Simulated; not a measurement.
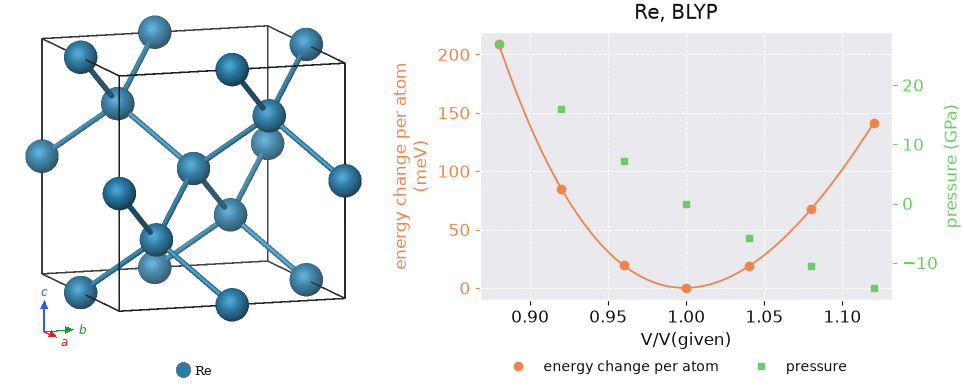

The plot gives the computed energy change per atom and pressure against V/V(given) for Re, space group Fd-3m (No. 227). The conventional cell is drawn beside the plot.

Cell as given: a = 4.048 Å, b = 4.048 Å, c = 4.048 Å, α = 60.00°, β = 60.00°, γ = 60.00°; 2 atoms.

Method: plane-wave DFT, scalar-relativistic PAW made under PBE with cores redone for the functional, no dispersion; the given relaxed cell is scaled uniformly, energy at zero smearing counts from the unscaled cell, pressure at the given Fermi-Dirac smearing is positive in compression. Level: BLYP, no spin polarisation.

- wave cutoff: 420 eV
- smearing width: 0.1 eV
- k mesh: 11×11×11

V(given) is 23.45 Å³/atom.

Give the values behind the plot as a table.

```
V/V(given)  energy change per atom (meV)  pressure (GPa)
      0.88                           209           26.90
      0.92                            85           15.95
      0.96                            19            7.10
      1.00                             0           -0.05
      1.04                            19           -5.83
      1.08                            68          -10.50
      1.12                           141          -14.25
```

Run times: 7 timed runs behind this (BLYP equation of state; inputs of 2 atoms) took 0.8 to 1.1 s of wall time each (median 0.95 s), on 2 threads of Intel Xeon 6975P-C (Granite Rapids). Launch command: `dft run input.yaml --threads 2 --pin off --max-ram 5120MiB --backend cpu --events-out ev --progress --plain --runs-dir out`. The hosts were shared, and the program was a development build.
